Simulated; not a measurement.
**La$_{5}$O: single-point calculation**

System: La$_{5}$O (P6/mmm, 6 atoms in the cell).
Method: DFT PBE, scalar-relativistic, plane waves, PAW, no spin polarisation.

The structure was made by a generator, so it may or may not be a known phase.

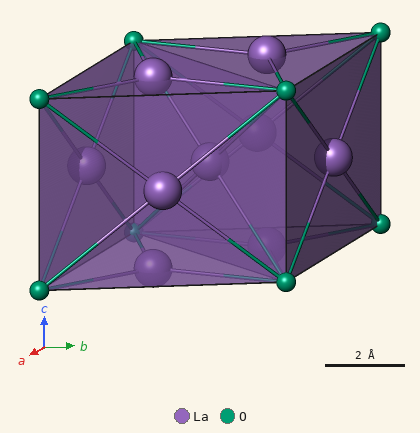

**Figure 1.** The structure (polyhedral view of the cell of the calculation, seen slightly off an axis; polyhedra are completed across the faces of the cell). An atom can appear more than once, as a periodic image.

### Input file
```yaml
crystal:
  lattice:
    - [6.31051994, 0.0, 0.0]
    - [-3.15525997, 5.46507057, 0.0]
    - [0.0, 0.0, 5.01466577]
  atoms:
    - { symbol: La, position: [0.33333333, 0.66666667, 0.0] }
    - { symbol: La, position: [0.66666667, 0.33333333, 0.0] }
    - { symbol: La, position: [0.5, 0.0, 0.5] }
    - { symbol: La, position: [0.5, 0.5, 0.5] }
    - { symbol: La, position: [0.0, 0.5, 0.5] }
    - { symbol: O, position: [0.0, 0.0, 0.0] }
basis:
  ecutwfc: 420
kpoints:
  mp_grid: { grid: [3, 3, 4] }
hamiltonian:
  xc: pbe
scf:
  occupations: { method: gaussian, width: 0.1 }
  lower_state_search: "off"
output:
  forces: true
  stress: true
  eigenvalues: true
```

Machine: 1 thread of Intel Xeon @ 2.50GHz (Skylake/Cascade Lake), 189 GiB of memory available, shared host.

Launch command:
```bash
dft run input.yaml --threads 1 --pin off --max-ram 2560MiB --backend cpu --events-out ev --progress --plain --runs-dir out
```

### Output
```
Engine: dft, x86_64-unknown-linux-gnu
Pseudopotentials: kind: paw
Pseudopotential: La, paw, valence charge 11, recommended cutoff 420 eV (normal), La.paw
Pseudopotential: O, paw, valence charge 6, recommended cutoff 420 eV (normal), O.paw
Functional definition: PBE
  parameter kappa = 0.804
  parameter beta = 0.06672455060314922
  exchange = pbe_x(kappa = kappa, mu = beta*pi^2/3)
  correlation = pbe_c(beta = beta)
Crystal: 6 atoms, lattice volume = 172.943 Å³
Basis set: ecut = 420 eV, 3401 PW (Γ), exchange–correlation on 90×90×72 points (8 copies of the dense FFT grid, shifted against one another)
Bands: 37, of which v1, the nominal top of the filled ones, is band 31 counted from 1 (30 counted from 0)
Symmetry: 24 space group operations
Space group: P6/mmm (ITA 191), of the structure as read, at distance tolerance 5.6e-5 Å
k-points: 9 of 36
Non-local potential: La, projectors of the file, l = 0: 3, l = 1: 2, l = 2: 2, l = 3: 3
Non-local potential: O, projectors of the file, l = 0: 2, l = 1: 2, l = 2: 1
PAW form: soft (Blöchl's): semilocal exchange-correlation on the pseudo side does not see the compensation charge
PAW one-centre angular grid: La, 590 points (default); XC on 64 Gauss nodes
PAW one-centre angular grid: O, 110 points (default); XC on 64 Gauss nodes
Initial density: superposition of atomic densities (neutral atoms: chi_scale 0, normalization atom), corrected by the library's trained network
Initial wavefunctions: pseudopotential atomic-orbital guess
Functional: x = pbe(κ = 0.804, μ = 0.2195149727645171), c = pbe(β = 0.06672455060314922)
SCF iter   1: F=—  HF=-31810.355270 eV  |F-HF|=—  |Δ(HF+E_count)|=         —  Δρ=2.32e-2  dr2=1.66e0  ethr=1.77e-3  ⟨swp⟩=4.7  Hψ=1580  notcnv=0
preconditioner: auto → Kerker (q_TF=auto, 2.293 Å⁻¹)  [metal: Δε(μ)=0.023 eV  Ē_g=11.362 eV  σ=0.100 eV  W_gap=0.13  n_scr=26 (ndim 8)  ℏωp=20.2 eV  f_vac=0.005  D(μ)=14.77/eV (n_scr^D=162)]
SCF iter   2: F=—  HF=-31810.222434 eV  |F-HF|=—  |Δ(HF+E_count)|=   1.33e-1  Δρ=6.42e-3  dr2=1.84e-1  ethr=1.77e-3  ⟨swp⟩=2.1  Hψ=488  notcnv=0  defer=3
SCF iter   3: F=—  HF=-31810.202499 eV  |F-HF|=—  |Δ(HF+E_count)|=   1.99e-2  Δρ=2.16e-3  dr2=1.34e-2  ethr=3.01e-4  ⟨swp⟩=1.9  Hψ=366  notcnv=0  defer=4
SCF iter   4: F=—  HF=-31810.200620 eV  |F-HF|=—  |Δ(HF+E_count)|=   1.88e-3  Δρ=5.86e-4  dr2=1.11e-3  ethr=2.20e-5  ⟨swp⟩=2.0  Hψ=588  notcnv=0  defer=4
SCF iter   5: F=—  HF=-31810.200703 eV  |F-HF|=—  |Δ(HF+E_count)|=   8.28e-5  Δρ=1.72e-4  dr2=8.05e-5  ethr=1.82e-6  ⟨swp⟩=2.0  Hψ=475  notcnv=0  defer=4
SCF iter   6: F=—  HF=-31810.200708 eV  |F-HF|=—  |Δ(HF+E_count)|=   4.98e-6  Δρ=7.13e-5  dr2=1.45e-5  ethr=1.32e-7  ⟨swp⟩=2.3  Hψ=512  notcnv=0  defer=4
SCF iter   7: F=—  HF=-31810.200709 eV  |F-HF|=—  |Δ(HF+E_count)|=   1.42e-6  Δρ=2.29e-5  dr2=1.09e-6  ethr=2.38e-8  ⟨swp⟩=2.0  Hψ=451  notcnv=0  defer=4
SCF iter   8: F=-31810.200710 eV  HF=-31810.200710 eV  |F-HF|=5.41e-8  |Δ(HF+E_count)|=   7.72e-7  Δρ=5.75e-6  dr2=6.37e-8  ethr=1.64e-10  ⟨swp⟩=9.2  Hψ=1836  notcnv=0
SCF 1 converged in 8 iterations: F = -31810.200710 eV  dr2 = 6.37e-8
  greatest PAW one-centre occupation: 0.968 electrons in one spin orbital (limit 2), on the La atom at site 1 (counted from 0), in its partial waves of l = 0
```

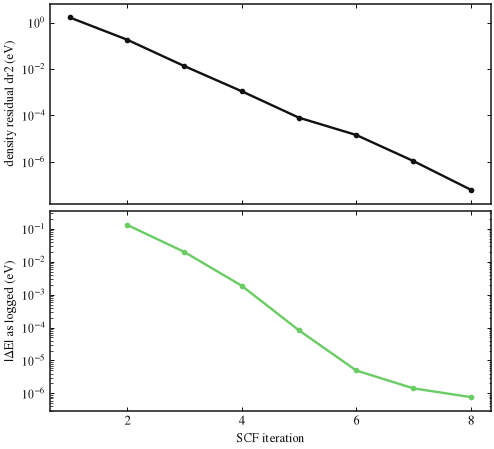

**Figure 2.** Convergence of the self-consistent field: density residual dr2 and size of the energy change against the SCF iteration. The residual falls at every step.

```
SCF converged after 8 iterations
Free energy (F): -31810.200710 eV
Harris-Foulkes:  -31810.200710 eV  (|F-HF|=5.41e-8)
Internal energy: -31810.134577 eV  (E = F + TS)
E sigma→0 (E₀):  -31810.167643 eV
Entropy (-TS):   -0.066133 eV (-11.022 meV/atom)
Fermi energy:    11.747247 eV
--- Per-component energies (eV) ---
  E_band       = -145.674584
  E_kinetic    = 1171.999943
  E_local      = -2241.229674  (includes V_loc(G=0)·N_el)
  E_nonlocal   = 526.198093
  E_hartree    = 796.376177
  E_xc         = -781.180912
  E_vxc        = -847.158207  (∫ρ·V_xc dr)
  E_paw        = -27239.159672  (= ΣΔE_a)
  E_vpaw       = -348.245965  (= ΣTr[D̂ρ^β])
  E_aug_tail   = 0.002238  (compensation charges beyond the density's cutoff)
  E_ewald      = -4043.140769
  E_smearing   = -0.066133  (= −TS)
  E_closure    = 0.000000  (closes the sum)
  Σ components = -31810.200710   (vs F -31810.200710, Δ=0.00e0)
--- Forces (eV/Å), atoms counted from 1 ---
  atom   1  La     0.00000000     0.00000000    -0.00000000
  atom   2  La     0.00000000    -0.00000000     0.00000000
  atom   3  La    -0.00000000    -0.00000000    -0.00000000
  atom   4  La    -0.00000000     0.00000000     0.00000000
  atom   5  La    -0.00000000     0.00000000     0.00000000
  atom   6  O      0.00000000    -0.00000000     0.00000000
  max |Σ_I F_I| component: 1.39e-17 eV/Å
--- Stress (GPa, compression-positive) ---
        2.906444      -0.000000       0.000000
       -0.000000       2.906444      -0.000000
        0.000000      -0.000000       9.585827
  P = ⅓ Tr σ = 5.1329 GPa (51.329 kbar)
--- Band table (eV; the first three rows and the last of 9) ---
  k-point 0: bands = ["-21.3519", "-20.3813", "-20.3813", "-20.3766", "-20.1056", "-6.7698", "-6.6363", "-5.6104", "-5.6104", "-4.7535", "-4.6488", "-4.6488", "-4.4936", "-4.4936", "-3.9538", "-3.9538", "-3.9227", "-3.5111", "-2.8400", "-2.8400", "-2.3025", "8.5247", "10.0976", "10.0976", "10.4343", "10.4343", "10.5213", "10.5421", "10.7640", "10.7640", "11.2705", "12.7301", "12.8667", "12.8667", "13.0722", "13.0722", "13.1000"]
  k-point 1: bands = ["-21.2216", "-20.3779", "-20.3779", "-20.3699", "-20.2803", "-7.1782", "-6.2041", "-5.5139", "-5.5139", "-5.5016", "-5.5016", "-3.9885", "-3.9885", "-3.9415", "-3.9227", "-3.5093", "-3.4854", "-3.4854", "-3.0910", "-2.9747", "-2.9747", "8.9100", "9.8406", "9.8406", "10.0631", "10.5820", "10.8317", "10.8317", "11.2471", "11.2471", "11.4211", "11.6599", "11.6599", "11.8611", "12.5636", "13.2562", "13.2562"]
  k-point 2: bands = ["-21.0134", "-20.5321", "-20.3746", "-20.3746", "-20.3632", "-7.5354", "-5.8524", "-5.8524", "-5.4019", "-5.4019", "-4.8864", "-4.6253", "-4.0411", "-4.0411", "-3.9059", "-3.5075", "-3.2850", "-3.1045", "-3.1045", "-2.9704", "-2.9704", "9.3291", "9.3582", "9.7142", "9.7142", "10.0905", "10.4841", "10.4841", "11.0236", "11.6884", "11.6884", "12.1931", "12.1931", "12.2565", "12.7070", "12.7070", "13.1322"]
  k-point 8: bands = ["-20.7101", "-20.7101", "-20.4487", "-20.4487", "-20.3776", "-6.2773", "-6.2773", "-5.9057", "-5.4438", "-5.4438", "-4.9857", "-4.3240", "-4.3240", "-3.9393", "-3.9133", "-3.6886", "-3.4493", "-3.4493", "-3.3324", "-3.3324", "-3.0045", "10.1253", "10.1253", "10.1366", "10.4965", "10.6373", "10.6373", "11.2059", "11.7068", "11.7068", "11.7291", "11.7291", "11.8421", "11.8941", "11.8941", "12.7608", "12.7608"]
```

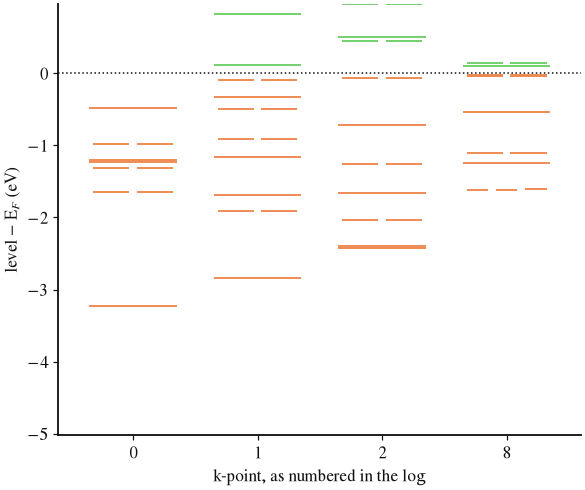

**Figure 3.** Kohn–Sham levels near the Fermi level (dotted) at the few k-points that the log prints; levels within 0.02 eV of each other stand side by side. The system is metallic on the full mesh.

### Summary

| quantity | value |
| --- | --- |
| outcome | converged |
| space group (tolerance 0.01 Å) | P6/mmm (191) |
| electrons treated | 61 |
| free energy | −31810.2007 eV |
| Fermi energy | 11.747 eV |
| gap on the k-point mesh | none (metallic) |
| pressure | 5.13 GPa |
| largest force (length of the vector) | under 0.001 eV/Å |
| wall time | 11 s |
| peak memory | 0.45 GiB |

### Notes

The cell holds an odd number of electrons but the run has no spin polarisation.
